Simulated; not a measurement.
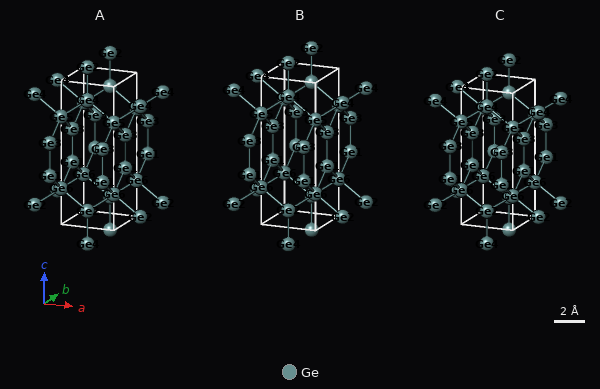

3 geometries from one relaxation of a crystal of Ge (a generated structure, set up in P4_2/mmc) (coarse preliminary run), in shuffled order. Style: ball-and-stick. Shown: the cell of the calculation, slightly off an axis.

Method: DFT PBE, scalar-relativistic, plane waves, PAW. (plane-wave cutoff 420 eV; k-point mesh 4 × 4 × 2; occupations gaussian; smearing width 0.1 eV; no spin polarisation; cell and atoms relaxed; force threshold 0.04 eV/Å; at most 70 steps)

**Order the frames from highest to lowest energy.**

C, A, B. They are steps 0, 1, 5, at +169 meV per atom, +34.5 meV per atom relative to the last. The largest moves relative to the cell, 0.040 Å, are those of Ge1, Ge2, Ge3 and Ge4. Ge2 goes along −c. The volume changes by +19.5 %, with a = b 3.838 → 4.040 Å (+5.3 %), c 9.710 → 10.469 Å (+7.8 %). Some distances before and after: Ge1–Ge6 2.304 → 2.466 Å, Ge1–Ge3 2.304 → 2.404 Å. Bond angles that change, for instance: Ge6–Ge1–Ge6 112.8° → 110.0°. The space group stays P4_2/mmc (No. 131). Over 3 accepted moves (5 points after the start) the energy falls by 169 meV per atom. Largest force component: 0.85 eV/Å at the start, 0.0024 eV/Å at the end. The pressure goes from 12.22 to 0.14 GPa. The line search rejected the trial step at point 3 of the run, counted from 0. The SCF was repeated once at an unchanged geometry on a basis and grid sized afresh for the cell, which shifted the energy by 2.0 meV per atom at most. The run took 38 s on 1 thread of Intel(R) Xeon(R) Platinum 8259CL CPU @ 2.50GHz (Skylake/Cascade Lake), on a shared host, peak memory 0.49 GiB.

Limits of the set-up: the k-point mesh may be coarse for a cell with partly filled bands.
